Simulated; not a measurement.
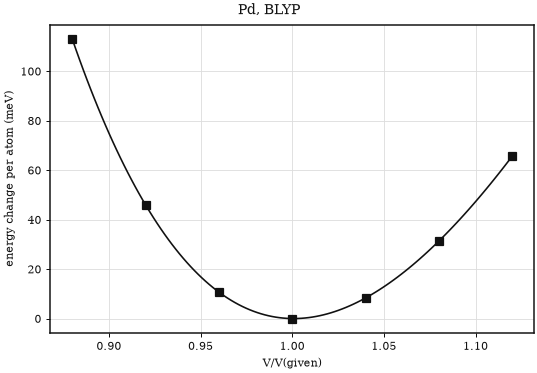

Plotted: energy change per atom against V/V(given) for Pd, space group Pm-3m (No. 221).

Structure:
```
Pd
1.0
     0.00000    2.66827    2.66827
     2.66827    0.00000    2.66827
     2.66827    2.66827    0.00000
Pd
2
Direct
  0.00000 0.00000 0.00000
  0.50000 0.50000 0.50000
```

Method: plane-wave DFT, scalar-relativistic PAW made under PBE with cores redone for the functional, no dispersion; the given relaxed cell is scaled uniformly, energy at zero smearing counts from the unscaled cell, pressure at the given Fermi-Dirac smearing is positive in compression. Level: BLYP, spin-polarised. The state reached is without moments.

wave cutoff 420 eV; smearing width 0.05 eV; k mesh 12×12×12.

V(given) is 19.00 Å³/atom.

From this curve and the settings, what does the calculation give for the pressure at the same points?

The pressure falls from 18.14 GPa at V/V(given) 0.88 to −8.20 GPa at 1.12, and changes sign near 1.00.

| V/V(given) | pressure (GPa) |
| --- | --- |
| 0.88 | 18.14 |
| 0.92 | 10.54 |
| 0.96 | 4.65 |
| 1.00 | 0.10 |
| 1.04 | −3.42 |
| 1.08 | −6.13 |
| 1.12 | −8.20 |

Note: search for a lower magnetic state is off.

Cost: 7 timed runs behind this (BLYP equation of state; inputs of 2 atoms) needed 3.2 to 6.2 s of wall time each (median 4.4 s), on 2 threads of Arm Neoverse V2. Launch command: `dft run input.yaml --threads 2 --pin off --max-ram 5120MiB --backend cpu --events-out ev --progress --plain --runs-dir out`. The hosts were shared, and the program was a development build.
